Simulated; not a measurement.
# Li2HfO3: what the fields show

```
Li Hf O
1.0
     5.45779    0.00000   -0.00976
     0.00000    9.02406    0.00000
    -2.11520    0.00000    4.99970
Li Hf O
8 4 12
Direct
  0.00000 0.73961 0.75000
  0.50000 0.23961 0.75000
  0.00000 0.26039 0.25000
  0.50000 0.76039 0.25000
  0.00000 0.57514 0.25000
  0.50000 0.07514 0.25000
  0.00000 0.42486 0.75000
  0.50000 0.92486 0.75000
  0.00000 0.90943 0.25000
  0.50000 0.40943 0.25000
  0.00000 0.09057 0.75000
  0.50000 0.59057 0.75000
  0.27172 0.57544 0.98291
  0.77172 0.07544 0.98291
  0.22828 0.07544 0.51709
  0.72828 0.57544 0.51709
  0.27172 0.42456 0.48291
  0.77172 0.92456 0.48291
  0.22828 0.92456 0.01709
  0.72828 0.42456 0.01709
  0.25000 0.75000 0.50000
  0.75000 0.25000 0.50000
  0.25000 0.25000 0.00000
  0.75000 0.75000 0.00000
```

Space group C2/c; a generated structure, not necessarily the stable one.

The calculation used DFT PBE, scalar-relativistic, plane waves, PAW.

The density is the valence pseudo-density of a PAW calculation; it isn't the true density close to the nuclei.

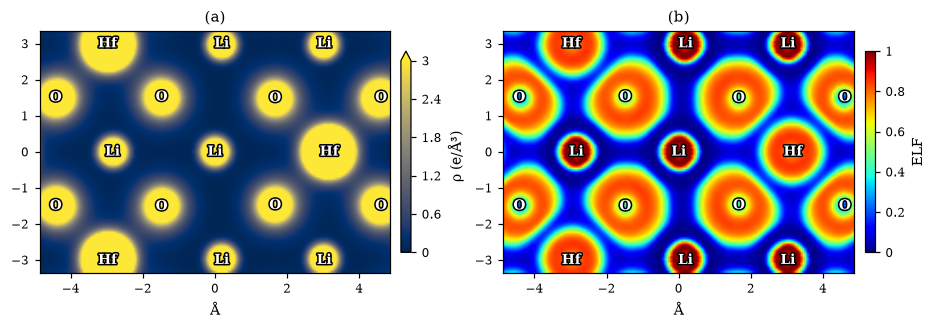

Figure 1. (a) valence charge density (pseudo); (b) ELF on the (101̄) plane of the conventional cell.

**What does the map show?**

- The plane passes through Li, Hf and O nuclei.
- Li–O (2.04 Å): the density is about 0.31 e/Å³ at the midpoint; the ELF peaks at about 0.85 in the valence shell of O, 0.6 Å from its nucleus, and falls to about 0 next to Li; a closed-shell, largely ionic contact.
- Hf–O (2.08 Å): ρ is about 0.78 e/Å³ halfway; the ELF peaks at about 0.80 in the valence shell of O, 0.6 Å from its nucleus, and drops to about 0.20 between the two atoms; no shared electron pair shows on this line.
- Li–O (2.13 Å): ρ at the midpoint is about 0.25 e/Å³; the ELF peaks at about 0.85 in the valence shell of O, 0.6 Å from its nucleus, and falls to about 0 next to Li: a closed-shell, largely ionic contact.
- Li–O (2.18 Å): ρ is about 0.23 e/Å³ halfway; the ELF peaks at about 0.85 in the valence shell of O, 0.6 Å from its nucleus, and falls to about 0 next to Li: an ionic contact with no shared pair.
- Li–O (2.24 Å): ρ is about 0.2 e/Å³ halfway; the ELF peaks at about 0.85 in the valence shell of O, 0.6 Å from its nucleus, and falls to about 0 next to Li (a closed-shell, largely ionic contact).
- Between the atoms the lowest density in this plane is 0.06 e/Å³.
- The features right at Li and Hf lie inside the PAW spheres, where the map follows smoothed inner orbitals and isn't to be read closely.

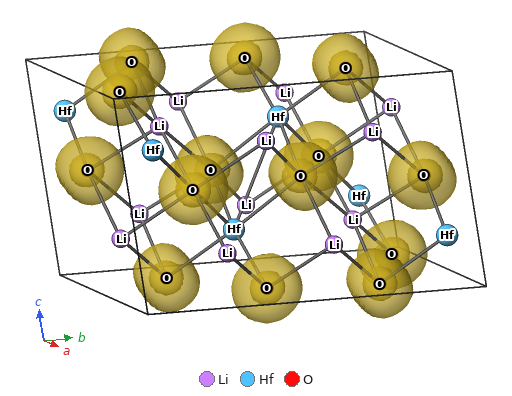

Figure 2. Isosurface of the ELF at 0.75 (yellow), seen slightly off an axis. Core shells and regions of very low density are left out. Sticks mark near contacts.

**Identify the bonds, lone pairs and shells in this picture.**

The ELF exceeds this value in twelve regions wrapped around O (the valence shell of each), counted in one cell of 24 atoms. Regions shared between cells count once.

**Metal or insulator at this level of theory?**

It is gapped, with a Kohn–Sham gap of 4.4 eV at the computed k-points, an upper bound to the gap of this method.

The PBE single point behind this (12 atoms in its input) took 2.3 min (wall time) on one thread of Intel Xeon Platinum 8259CL (Skylake/Cascade Lake), with a peak memory of 1.3 GiB. The command was `dft run input.yaml --threads 1 --pin off --max-ram 2560MiB --backend cpu --events-out ev --progress --plain --runs-dir out`. The host was shared, and the program was a development build.
